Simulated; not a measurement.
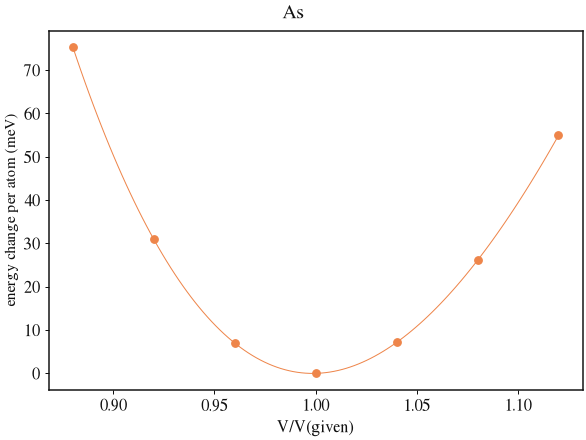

The picture above shows the energy change per atom against V/V(given) for As, space group Fd-3m (No. 227).

The given structure:
```
As
1.0
     0.00000    2.98332    2.98332
     2.98332    0.00000    2.98332
     2.98332    2.98332    0.00000
As
2
Direct
  0.12500 0.12500 0.12500
  0.87500 0.87500 0.87500
```

How it was computed, with an electronic-structure code: plane-wave DFT, scalar-relativistic PAW made under PBE with cores redone for the functional, no dispersion; the given relaxed cell is scaled uniformly, energy at zero smearing counts from the unscaled cell, pressure at the given Fermi-Dirac smearing is positive in compression. Level: LDA, no spin polarisation.

- wave cutoff: 420 eV
- smearing width: 0.1 eV
- k mesh: 10×10×10

V(given) is 26.55 Å³/atom.

From this curve and the settings, what does the calculation give for the pressure at the same points?

The pressure falls from 8.50 GPa at V/V(given) 0.88 to −5.04 GPa at 1.12, and changes sign near 1.00.

```
V/V(given)  pressure (GPa)
      0.88            8.50
      0.92            5.06
      0.96            2.23
      1.00           -0.12
      1.04           -2.07
      1.08           -3.70
      1.12           -5.04
```

Run times: 7 timed runs behind this (inputs of 2 atoms) took 0.57 to 0.81 s of wall time each (median 0.74 s), on 2 threads (processor not recorded). The program was a development build.
